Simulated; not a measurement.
**Geometry relaxation, with input and output: La$_{5}$O (part 1 of 2)**

The run: geometry relaxation of La$_{5}$O (P6/mmm, 6 atoms in the cell). Method and program: DFT PBE, scalar-relativistic, plane waves, PAW, no spin polarisation.

The structure was made by a generator, so it may or may not be a known phase.

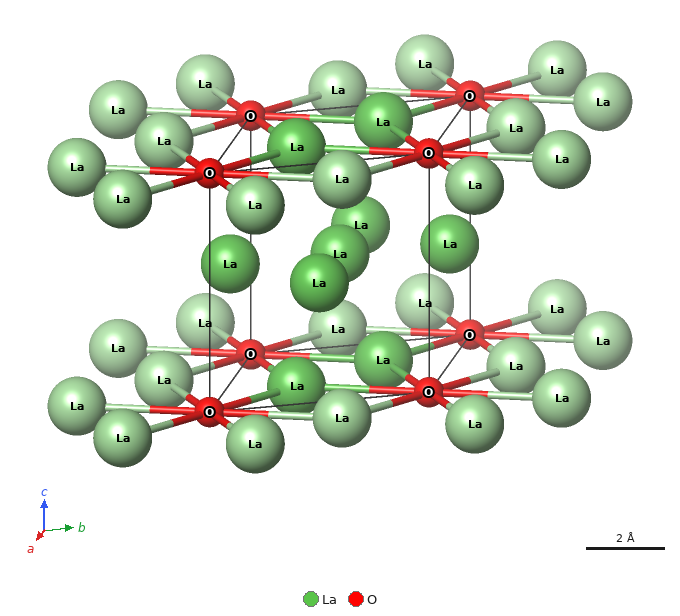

Fig. 1: The starting structure (ball-and-stick view of the cell of the calculation, seen slightly off an axis; neighbours outside the cell are drawn fainter). An atom can appear more than once, as a periodic image.

Results in brief

| quantity | value |
| --- | --- |
| outcome | converged |
| space group (tolerance 0.01 Å) | P6/mmm (191) |
| electrons treated | 61 |
| free energy | −31811.3343 eV |
| Fermi energy | 9.675 eV |
| gap on the k-point mesh | none (metallic) |
| pressure | 0.03 GPa |
| final volume | 204.98 Å³ |
| largest force (length of the vector) at the end | under 0.001 eV/Å |
| final cell | a = 6.157 Å, b = 6.157 Å, c = 6.245 Å, α = 90.00°, β = 90.00°, γ = 120.00° |
| hardware | 1 thread of Intel Xeon @ 2.50GHz (Skylake/Cascade Lake), 189 GiB of memory available, shared host |
| wall time | 4.1 min |
| peak memory | 0.57 GiB |

Notes

The cell holds an odd number of electrons but the run has no spin polarisation.

Input
```yaml
crystal:
  lattice:
    - [5.9928354234, 0.0, 0.0]
    - [-2.9964177117, 5.1899477174, 0.0]
    - [0.0, 0.0, 6.3381715704]
  atoms:
    - { symbol: La, position: [0.3333333333, 0.6666666667, 0.0] }
    - { symbol: La, position: [0.6666666667, 0.3333333333, 0.0] }
    - { symbol: La, position: [0.5, 0.0, 0.5] }
    - { symbol: La, position: [0.5, 0.5, 0.5] }
    - { symbol: La, position: [0.0, 0.5, 0.5] }
    - { symbol: O, position: [0.0, 0.0, 0.0] }
basis:
  ecutwfc: 420
kpoints:
  mp_grid: { grid: [6, 6, 6] }
hamiltonian:
  xc: pbe
scf:
  occupations: { method: gaussian, width: 0.1 }
output:
  forces: true
  stress: true
  eigenvalues: true
  write_density: true
  write_potential: true
  elf: true
  volumetric_format: npy
relax:
  adjacent_minimum: "off"
  f_tol: 0.01
  max_steps: 80
  cell: { stress_tol: 0.05 }
```

Launched with:
```bash
dft run input.yaml --threads 1 --pin off --max-ram 2560MiB --backend cpu --events-out ev --progress --plain --runs-dir out
```

The program's output
```
Engine: dft, x86_64-unknown-linux-gnu
Pseudopotentials: kind: paw
Pseudopotential: La, paw, valence charge 11, recommended cutoff 420 eV (normal), La.paw
Pseudopotential: O, paw, valence charge 6, recommended cutoff 420 eV (normal), O.paw
Functional definition: PBE
  parameter kappa = 0.804
  parameter beta = 0.06672455060314922
  exchange = pbe_x(kappa = kappa, mu = beta*pi^2/3)
  correlation = pbe_c(beta = beta)
Crystal: 6 atoms, lattice volume = 197.133 Å³
Basis set: ecut = 420 eV, 3843 PW (Γ), exchange–correlation on 90×90×90 points (8 copies of the dense FFT grid, shifted against one another)
Bands: 37, of which v1, the nominal top of the filled ones, is band 31 counted from 1 (30 counted from 0)
Symmetry: 24 space group operations
Space group: P6/mmm (ITA 191), of the structure as read, at distance tolerance 5.8e-5 Å
k-points: 28 of 216
Non-local potential: La, projectors of the file, l = 0: 3, l = 1: 2, l = 2: 2, l = 3: 3
Non-local potential: O, projectors of the file, l = 0: 2, l = 1: 2, l = 2: 1
PAW form: soft (Blöchl's): semilocal exchange-correlation on the pseudo side does not see the compensation charge
PAW one-centre angular grid: La, 590 points (default); XC on 64 Gauss nodes
PAW one-centre angular grid: O, 110 points (default); XC on 64 Gauss nodes
Initial density: superposition of atomic densities (neutral atoms: chi_scale 0, normalization atom), corrected by the library's trained network
Initial wavefunctions: pseudopotential atomic-orbital guess
Functional: x = pbe(κ = 0.804, μ = 0.2195149727645171), c = pbe(β = 0.06672455060314922)
SCF iter   1: F=—  HF=-31811.332604 eV  |F-HF|=—  |Δ(HF+E_count)|=         —  Δρ=9.70e-3  dr2=3.41e-1  ethr=1.77e-3  ⟨swp⟩=5.5  Hψ=5024  notcnv=0
preconditioner: auto → Kerker (q_TF=auto, 2.244 Å⁻¹)  [metal: Δε(μ)=0.001 eV  Ē_g=11.224 eV  σ=0.100 eV  W_gap=0.01  n_scr=28 (ndim 8)  ℏωp=18.8 eV  f_vac=0.000  D(μ)=13.56/eV (n_scr^D=144)]
SCF iter   2: F=—  HF=-31811.295199 eV  |F-HF|=—  |Δ(HF+E_count)|=   3.74e-2  Δρ=4.47e-3  dr2=7.36e-2  ethr=5.60e-4  ⟨swp⟩=3.0  Hψ=1467  notcnv=0  defer=2
SCF iter   3: F=—  HF=-31811.287322 eV  |F-HF|=—  |Δ(HF+E_count)|=   7.88e-3  Δρ=1.27e-3  dr2=4.60e-3  ethr=1.21e-4  ⟨swp⟩=2.5  Hψ=1546  notcnv=0  defer=2
SCF iter   4: F=—  HF=-31811.287481 eV  |F-HF|=—  |Δ(HF+E_count)|=   1.59e-4  Δρ=5.22e-4  dr2=1.12e-3  ethr=7.54e-6  ⟨swp⟩=2.1  Hψ=1810  notcnv=0  defer=2
SCF iter   5: F=—  HF=-31811.287406 eV  |F-HF|=—  |Δ(HF+E_count)|=   7.45e-5  Δρ=1.55e-4  dr2=1.74e-4  ethr=1.84e-6  ⟨swp⟩=2.0  Hψ=1578  notcnv=0  defer=2
SCF iter   6: F=—  HF=-31811.287395 eV  |F-HF|=—  |Δ(HF+E_count)|=   1.13e-5  Δρ=7.24e-5  dr2=2.50e-5  ethr=2.85e-7  ⟨swp⟩=1.6  Hψ=1202  notcnv=0  defer=2
SCF iter   7: F=—  HF=-31811.287407 eV  |F-HF|=—  |Δ(HF+E_count)|=   1.19e-5  Δρ=3.15e-5  dr2=4.21e-6  ethr=4.10e-8  ⟨swp⟩=2.0  Hψ=1352  notcnv=0  defer=2
SCF iter   8: F=—  HF=-31811.287408 eV  |F-HF|=—  |Δ(HF+E_count)|=   1.10e-6  Δρ=1.33e-5  dr2=4.68e-7  ethr=6.90e-9  ⟨swp⟩=2.0  Hψ=1342  notcnv=0  defer=2
SCF iter   9: F=-31811.287408 eV  HF=-31811.287408 eV  |F-HF|=1.84e-9  |Δ(HF+E_count)|=   7.03e-8  Δρ=2.72e-6  dr2=2.28e-8  ethr=1.64e-10  ⟨swp⟩=15.4  Hψ=9136  notcnv=0
SCF 1 converged in 9 iterations: F = -31811.287408 eV  dr2 = 2.28e-8
  greatest PAW one-centre occupation: 0.971 electrons in one spin orbital (limit 2), on the La atom at site 1 (counted from 0), in its partial waves of l = 0
relax step   1: F+E_penalty+E_count = -31811.28740818 eV  Δ(F+E_penalty+E_count) = +0.000e0 eV  max|allowed force component| = 3.238e-17 eV/Å  Δτ_max = 0.0000 Å  P = +1.019 GPa  Ω = 197.133 Å³  (9 SCF iters, dr2 threshold 1.00e-7 eV, accepted)
Crystal: 6 atoms, lattice volume = 203.901 Å³
Basis set: ecut = 420 eV, 3999 PW (Γ), exchange–correlation on 90×90×90 points (8 copies of the dense FFT grid, shifted against one another)
Initial density: handed on by an earlier stage of this run
Initial wavefunctions: those handed on with the density
iter 1 solved again at ethr=1.71e-3 eV; its pass at ethr=3.10e-3 eV (dr2=1.04e0 eV) is discarded
SCF iter   1: F=—  HF=-31811.407404 eV  |F-HF|=—  |Δ(HF+E_count)|=         —  Δρ=1.38e-2  dr2=1.06e0  ethr=1.71e-3  ⟨swp⟩=1.0  Hψ=6057  notcnv=0
preconditioner: auto → Kerker (q_TF=auto, 2.231 Å⁻¹)  [metal: Δε(μ)=0.014 eV  Ē_g=11.224 eV  σ=0.100 eV  W_gap=0.08  n_scr=28 (ndim 8)  ℏωp=18.5 eV  f_vac=0.000  D(μ)=13.49/eV (n_scr^D=144)]
SCF iter   2: F=—  HF=-31811.331730 eV  |F-HF|=—  |Δ(HF+E_count)|=   7.57e-2  Δρ=3.41e-3  dr2=9.37e-2  ethr=1.71e-3  ⟨swp⟩=2.8  Hψ=1241  notcnv=0
SCF iter   3: F=—  HF=-31811.324728 eV  |F-HF|=—  |Δ(HF+E_count)|=   7.00e-3  Δρ=1.81e-3  dr2=8.07e-3  ethr=1.54e-4  ⟨swp⟩=2.0  Hψ=1346  notcnv=0
SCF iter   4: F=—  HF=-31811.323470 eV  |F-HF|=—  |Δ(HF+E_count)|=   1.26e-3  Δρ=8.27e-4  dr2=3.88e-3  ethr=1.32e-5  ⟨swp⟩=2.0  Hψ=1447  notcnv=0
SCF iter   5: F=—  HF=-31811.323146 eV  |F-HF|=—  |Δ(HF+E_count)|=   3.24e-4  Δρ=2.98e-4  dr2=4.98e-4  ethr=6.35e-6  ⟨swp⟩=1.2  Hψ=1038  notcnv=0
SCF iter   6: F=—  HF=-31811.323173 eV  |F-HF|=—  |Δ(HF+E_count)|=   2.73e-5  Δρ=2.63e-4  dr2=2.19e-4  ethr=8.16e-7  ⟨swp⟩=2.1  Hψ=1879  notcnv=0
SCF iter   7: F=—  HF=-31811.323166 eV  |F-HF|=—  |Δ(HF+E_count)|=   6.78e-6  Δρ=6.39e-5  dr2=1.16e-5  ethr=3.59e-7  ⟨swp⟩=1.7  Hψ=1071  notcnv=0
SCF iter   8: F=-31811.323167 eV  HF=-31811.323167 eV  |F-HF|=1.17e-7  |Δ(HF+E_count)|=   9.38e-7  Δρ=9.75e-6  dr2=2.25e-7  ethr=9.84e-10  ⟨swp⟩=14.8  Hψ=10252  notcnv=0
SCF 2 converged in 8 iterations: F = -31811.323167 eV  dr2 = 2.25e-7
  greatest PAW one-centre occupation: 0.972 electrons in one spin orbital (limit 2), on the La atom at site 1 (counted from 0), in its partial waves of l = 0
relax step   2: F+E_penalty+E_count = -31811.32316714 eV  Δ(F+E_penalty+E_count) = -3.576e-2 eV  max|allowed force component| = 2.776e-17 eV/Å  Δτ_max = 0.0000 Å  P = +0.182 GPa  Ω = 203.901 Å³  energy of the carried Pulay correction = -2.623e-3 eV  (8 SCF iters, dr2 threshold 6.00e-7 eV, accepted)
Crystal: 6 atoms, lattice volume = 205.715 Å³
Basis set: ecut = 420 eV, 4083 PW (Γ), exchange–correlation on 90×90×90 points (8 copies of the dense FFT grid, shifted against one another)
iter 1 solved again at ethr=2.09e-4 eV; its pass at ethr=3.10e-3 eV (dr2=1.27e-1 eV) is discarded
SCF iter   1: F=—  HF=-31811.338841 eV  |F-HF|=—  |Δ(HF+E_count)|=         —  Δρ=4.14e-3  dr2=1.29e-1  ethr=2.09e-4  ⟨swp⟩=1.0  Hψ=5944  notcnv=0
preconditioner: auto → Kerker (q_TF=auto, 2.228 Å⁻¹)  [metal: Δε(μ)=0.007 eV  Ē_g=11.209 eV  σ=0.100 eV  W_gap=0.04  n_scr=28 (ndim 8)  ℏωp=18.4 eV  f_vac=0.000  D(μ)=13.76/eV (n_scr^D=144)]
SCF iter   2: F=—  HF=-31811.329725 eV  |F-HF|=—  |Δ(HF+E_count)|=   9.12e-3  Δρ=1.37e-3  dr2=1.24e-2  ethr=2.09e-4  ⟨swp⟩=2.2  Hψ=1160  notcnv=0
SCF iter   3: F=—  HF=-31811.328825 eV  |F-HF|=—  |Δ(HF+E_count)|=   9.01e-4  Δρ=4.23e-4  dr2=6.06e-4  ethr=2.03e-5  ⟨swp⟩=1.6  Hψ=1074  notcnv=0
SCF iter   4: F=—  HF=-31811.328803 eV  |F-HF|=—  |Δ(HF+E_count)|=   2.21e-5  Δρ=1.34e-4  dr2=7.72e-5  ethr=9.94e-7  ⟨swp⟩=2.0  Hψ=1425  notcnv=0
SCF iter   5: F=—  HF=-31811.328819 eV  |F-HF|=—  |Δ(HF+E_count)|=   1.66e-5  Δρ=6.11e-5  dr2=1.34e-5  ethr=1.27e-7  ⟨swp⟩=2.0  Hψ=1711  notcnv=0
SCF iter   6: F=—  HF=-31811.328820 eV  |F-HF|=—  |Δ(HF+E_count)|=   6.39e-7  Δρ=1.27e-5  dr2=4.35e-7  ethr=2.20e-8  ⟨swp⟩=2.0  Hψ=1633  notcnv=0
SCF iter   7: F=-31811.328820 eV  HF=-31811.328820 eV  |F-HF|=2.33e-9  |Δ(HF+E_count)|=   2.42e-7  Δρ=3.96e-6  dr2=3.97e-8  ethr=6.32e-10  ⟨swp⟩=15.0  Hψ=9612  notcnv=0
SCF 3 converged in 7 iterations: F = -31811.328820 eV  dr2 = 3.97e-8
relax step   3: F+E_penalty+E_count = -31811.32882029 eV  Δ(F+E_penalty+E_count) = -5.653e-3 eV  max|allowed force component| = 2.313e-18 eV/Å  Δτ_max = 0.0000 Å  P = -0.055 GPa  Ω = 205.715 Å³  energy of the carried Pulay correction = -3.261e-3 eV  (7 SCF iters, dr2 threshold 3.85e-7 eV, accepted)
Crystal: 6 atoms, lattice volume = 205.325 Å³
Basis set: ecut = 420 eV, 4035 PW (Γ), exchange–correlation on 90×90×90 points (8 copies of the dense FFT grid, shifted against one another)
iter 1 solved again at ethr=1.62e-5 eV; its pass at ethr=3.10e-3 eV (dr2=9.86e-3 eV) is discarded
SCF iter   1: F=—  HF=-31811.330745 eV  |F-HF|=—  |Δ(HF+E_count)|=         —  Δρ=1.46e-3  dr2=1.03e-2  ethr=1.62e-5  ⟨swp⟩=2.1  Hψ=5754  notcnv=0
preconditioner: auto → Kerker (q_TF=auto, 2.229 Å⁻¹)  [metal: Δε(μ)=0.009 eV  Ē_g=11.194 eV  σ=0.100 eV  W_gap=0.05  n_scr=28 (ndim 8)  ℏωp=18.4 eV  f_vac=0.000  D(μ)=13.54/eV (n_scr^D=144)]
SCF iter   2: F=—  HF=-31811.329888 eV  |F-HF|=—  |Δ(HF+E_count)|=   8.57e-4  Δρ=4.90e-4  dr2=1.23e-3  ethr=1.62e-5  ⟨swp⟩=1.0  Hψ=1036  notcnv=0
SCF iter   3: F=—  HF=-31811.329806 eV  |F-HF|=—  |Δ(HF+E_count)|=   8.12e-5  Δρ=1.58e-4  dr2=8.01e-5  ethr=2.01e-6  ⟨swp⟩=2.0  Hψ=1235  notcnv=0
SCF iter   4: F=—  HF=-31811.329822 eV  |F-HF|=—  |Δ(HF+E_count)|=   1.57e-5  Δρ=7.60e-5  dr2=2.88e-5  ethr=1.31e-7  ⟨swp⟩=2.0  Hψ=1393  notcnv=0
SCF iter   5: F=—  HF=-31811.329820 eV  |F-HF|=—  |Δ(HF+E_count)|=   2.29e-6  Δρ=1.71e-5  dr2=1.98e-6  ethr=4.73e-8  ⟨swp⟩=1.5  Hψ=1070  notcnv=0
SCF iter   6: F=—  HF=-31811.329820 eV  |F-HF|=—  |Δ(HF+E_count)|=   1.73e-7  Δρ=1.46e-5  dr2=7.13e-7  ethr=3.24e-9  ⟨swp⟩=2.2  Hψ=1328  notcnv=0
SCF iter   7: F=-31811.329820 eV  HF=-31811.329820 eV  |F-HF|=1.97e-8  |Δ(HF+E_count)|=   1.91e-8  Δρ=4.90e-6  dr2=6.70e-8  ethr=1.44e-10  ⟨swp⟩=12.8  Hψ=9546  notcnv=0
SCF 4 converged in 7 iterations: F = -31811.329820 eV  dr2 = 6.70e-8
relax step   4: F+E_penalty+E_count = -31811.32982004 eV  Δ(F+E_penalty+E_count) = -9.998e-4 eV  max|allowed force component| = 1.079e-17 eV/Å  Δτ_max = 0.0000 Å  P = -0.033 GPa  Ω = 205.325 Å³  energy of the carried Pulay correction = -3.077e-3 eV  (7 SCF iters, dr2 threshold 8.76e-8 eV, accepted)
Crystal: 6 atoms, lattice volume = 204.982 Å³
iter 1 solved again at ethr=4.82e-6 eV; its pass at ethr=3.10e-3 eV (dr2=2.94e-3 eV) is discarded
SCF iter   1: F=—  HF=-31811.330208 eV  |F-HF|=—  |Δ(HF+E_count)|=         —  Δρ=8.69e-4  dr2=2.89e-3  ethr=4.82e-6  ⟨swp⟩=1.1  Hψ=4899  notcnv=0
preconditioner: auto → Kerker (q_TF=auto, 2.229 Å⁻¹)  [metal: Δε(μ)=0.002 eV  Ē_g=11.205 eV  σ=0.100 eV  W_gap=0.01  n_scr=28 (ndim 8)  ℏωp=18.5 eV  f_vac=0.000  D(μ)=13.45/eV (n_scr^D=144)]
SCF iter   2: F=—  HF=-31811.330030 eV  |F-HF|=—  |Δ(HF+E_count)|=   1.78e-4  Δρ=2.84e-4  dr2=4.32e-4  ethr=4.73e-6  ⟨swp⟩=1.0  Hψ=1036  notcnv=0
SCF iter   3: F=—  HF=-31811.329999 eV  |F-HF|=—  |Δ(HF+E_count)|=   3.09e-5  Δρ=6.37e-5  dr2=1.95e-5  ethr=7.09e-7  ⟨swp⟩=2.0  Hψ=1100  notcnv=0
SCF iter   4: F=—  HF=-31811.329977 eV  |F-HF|=—  |Δ(HF+E_count)|=   2.22e-5  Δρ=1.90e-5  dr2=2.41e-6  ethr=3.20e-8  ⟨swp⟩=2.1  Hψ=1677  notcnv=0
SCF iter   5: F=—  HF=-31811.330018 eV  |F-HF|=—  |Δ(HF+E_count)|=   4.18e-5  Δρ=6.77e-6  dr2=2.23e-7  ethr=3.95e-9  ⟨swp⟩=2.0  Hψ=1515  notcnv=0
SCF iter   6: F=—  HF=-31811.330018 eV  |F-HF|=—  |Δ(HF+E_count)|=   5.40e-8  Δρ=3.08e-6  dr2=5.93e-8  ethr=3.66e-10  ⟨swp⟩=2.1  Hψ=1452  notcnv=0
SCF iter   7: F=—  HF=-31811.330018 eV  |F-HF|=—  |Δ(HF+E_count)|=   6.06e-9  Δρ=1.32e-6  dr2=7.66e-9  ethr=9.72e-11  ⟨swp⟩=2.0  Hψ=1258  notcnv=0
SCF iter   8: F=-31811.330018 eV  HF=-31811.330018 eV  |F-HF|=9.20e-10  |Δ(HF+E_count)|=   2.24e-9  Δρ=6.65e-7  dr2=1.56e-9  ethr=1.22e-11  ⟨swp⟩=10.7  Hψ=7564  notcnv=0
SCF 5 converged in 8 iterations: F = -31811.330018 eV  dr2 = 1.56e-9
relax step   5: F+E_penalty+E_count = -31811.33001839 eV  Δ(F+E_penalty+E_count) = -1.984e-4 eV  max|allowed force component| = 7.594e-17 eV/Å  Δτ_max = 0.0000 Å  P = -0.001 GPa  Ω = 204.982 Å³  energy of the carried Pulay correction = -2.938e-3 eV  (8 SCF iters, dr2 threshold 7.45e-9 eV, accepted)
Initial wavefunctions: pseudopotential atomic-orbital guess (no wavefunctions were taken with the density)
iter 1 solved again at ethr=1.20e-7 eV; its pass at ethr=3.10e-3 eV (dr2=7.33e-5 eV) is discarded
SCF iter   1: F=—  HF=-31811.334253 eV  |F-HF|=—  |Δ(HF+E_count)|=         —  Δρ=1.61e-4  dr2=1.39e-5  ethr=1.20e-7  ⟨swp⟩=6.4  Hψ=8823  notcnv=0
preconditioner: auto → Kerker (q_TF=auto, 2.229 Å⁻¹)  [metal: Δε(μ)=0.004 eV  Ē_g=11.206 eV  σ=0.100 eV  W_gap=0.02  n_scr=28 (ndim 8)  ℏωp=18.5 eV  f_vac=0.000  D(μ)=13.46/eV (n_scr^D=144)]
SCF iter   2: F=—  HF=-31811.334290 eV  |F-HF|=—  |Δ(HF+E_count)|=   3.66e-5  Δρ=7.11e-5  dr2=1.13e-6  ethr=2.28e-8  ⟨swp⟩=2.0  Hψ=1311  notcnv=0
SCF iter   3: F=—  HF=-31811.334347 eV  |F-HF|=—  |Δ(HF+E_count)|=   5.73e-5  Δρ=1.71e-5  dr2=1.58e-7  ethr=1.86e-9  ⟨swp⟩=2.0  Hψ=1578  notcnv=0
SCF iter   4: F=—  HF=-31811.334348 eV  |F-HF|=—  |Δ(HF+E_count)|=   1.02e-6  Δρ=1.56e-6  dr2=2.73e-9  ethr=2.60e-10  ⟨swp⟩=2.0  Hψ=1701  notcnv=0
SCF iter   5: F=—  HF=-31811.334348 eV  |F-HF|=—  |Δ(HF+E_count)|=   4.42e-9  Δρ=2.48e-7  dr2=2.19e-10  ethr=4.48e-12  ⟨swp⟩=2.6  Hψ=1646  notcnv=0
SCF iter   6: F=—  HF=-31811.334348 eV  |F-HF|=—  |Δ(HF+E_count)|=  2.18e-11  Δρ=9.91e-8  dr2=6.56e-11  ethr=1.00e-12  ⟨swp⟩=8.6  Hψ=5990  notcnv=0
SCF iter   7: F=-31811.334348 eV  HF=-31811.334348 eV  |F-HF|=1.46e-11  |Δ(HF+E_count)|=  1.09e-11  Δρ=4.43e-8  dr2=7.23e-12  ethr=1.00e-12  ⟨swp⟩=6.7  Hψ=4998  notcnv=0
SCF 6 converged in 7 iterations: F = -31811.334348 eV  dr2 = 7.23e-12
relax step   6: F+E_penalty+E_count = -31811.33434786 eV  Δ(F+E_penalty+E_count) = -4.329e-3 eV  max|allowed force component| = 8.057e-17 eV/Å  Δτ_max = 0.0000 Å  P = +0.031 GPa  Ω = 204.982 Å³  stress off target by 4.62e-2 GPa  SCF on the basis re-selected at this cell (its energy is not comparable with the rows above)  (7 SCF iters)
```

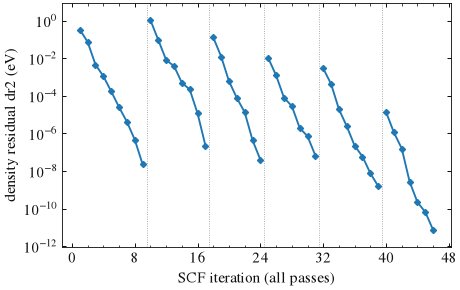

Fig. 2: Convergence of the self-consistent field: density residual dr2 against the SCF iteration. The dotted lines part the SCF passes of the relaxation: geometry steps, rejected trials and re-solves on a re-selected basis. The 6 passes take 7 to 9 iterations each, 46 in all.
